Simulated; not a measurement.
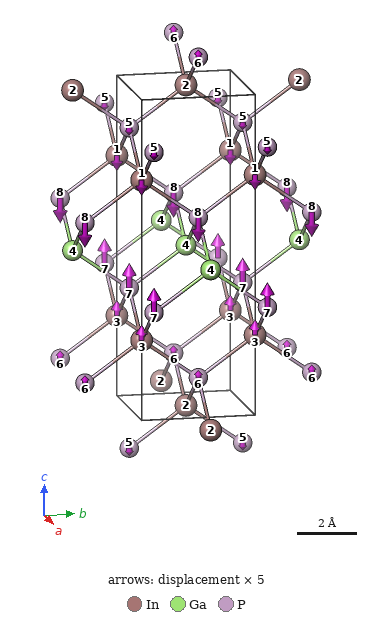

This is a relaxation of a crystal of In₃GaP₄ (a generated structure, set up in P-4m2) (coarse preliminary run). The starting structure is drawn; purple arrows show the displacements (the part carried along by the change of the cell is left out), 5 times their true length.

Style: ball-and-stick. Shown: the cell of the calculation, slightly off an axis.

Computed with an electronic-structure code, DFT PBE, scalar-relativistic, plane waves, PAW.

The input:
```yaml
crystal:
  lattice:
    - [3.95671039, 0.0, 0.0]
    - [0.0, 3.95671039, 0.0]
    - [0.0, 0.0, 11.19126698]
  atoms:
    - { symbol: In, position: [0.0, 0.0, 0.75] }
    - { symbol: In, position: [0.5, 0.5, 0.0] }
    - { symbol: In, position: [0.0, 0.0, 0.25] }
    - { symbol: Ga, position: [0.5, 0.5, 0.5] }
    - { symbol: P, position: [0.5, 0.0, 0.875] }
    - { symbol: P, position: [0.0, 0.5, 0.125] }
    - { symbol: P, position: [0.5, 0.0, 0.375] }
    - { symbol: P, position: [0.0, 0.5, 0.625] }
basis:
  ecutwfc: 420
kpoints:
  mp_grid: { grid: [4, 4, 2] }
hamiltonian:
  xc: pbe
scf:
  occupations: { method: gaussian, width: 0.1 }
  lower_state_search: "off"
output:
  forces: true
  stress: true
  eigenvalues: true
relax:
  adjacent_minimum: "off"
  f_tol: 0.04
  max_steps: 70
  cell: { stress_tol: 0.4 }
```

Launched with:
```bash
dft run input.yaml --threads 1 --pin off --max-ram 2560MiB --backend cpu --events-out ev --progress --plain --runs-dir out
```

> Atoms of which element are displaced furthest, and by how much?

Phosphorus: up to 0.18 Å, against 0.11 Å for indium.

> What happened in the run?

The largest moves relative to the cell, 0.18 Å, are those of P7 and P8. P8 goes along −c. Largest moves by element: P 0.18 Å, In 0.11 Å. Ga stays in place. The volume changes by +14.1 %, with a = b 3.957 → 4.145 Å (+4.8 %), c 11.191 → 11.636 Å (+4.0 %). Among the contacts that change: In1–P8 2.423 → 2.570 Å, In1–P5 2.423 → 2.564 Å, Ga4–P7 2.423 → 2.435 Å. Among the angles between lasting bonds that change: Ga4–P7–Ga4 109.5° → 116.7°, P7–Ga4–P7 109.5° → 116.7°, P7–Ga4–P8 109.5° → 106.0°. The space group stays P-4m2 (No. 115). The energy falls by 141 meV per atom in 2 accepted moves (3 points after the start). The largest force component goes from 1.8 to 0.029 eV/Å. The pressure goes from 12.29 to 0.02 GPa. At 1 point the geometry stayed and the basis and grid were re-selected for the new cell (energy shift of 1.0 meV per atom at most each time). Cost: 36 s on 1 thread of Intel(R) Xeon(R) Processor @ 2.70GHz (shared host), peak memory 0.46 GiB.
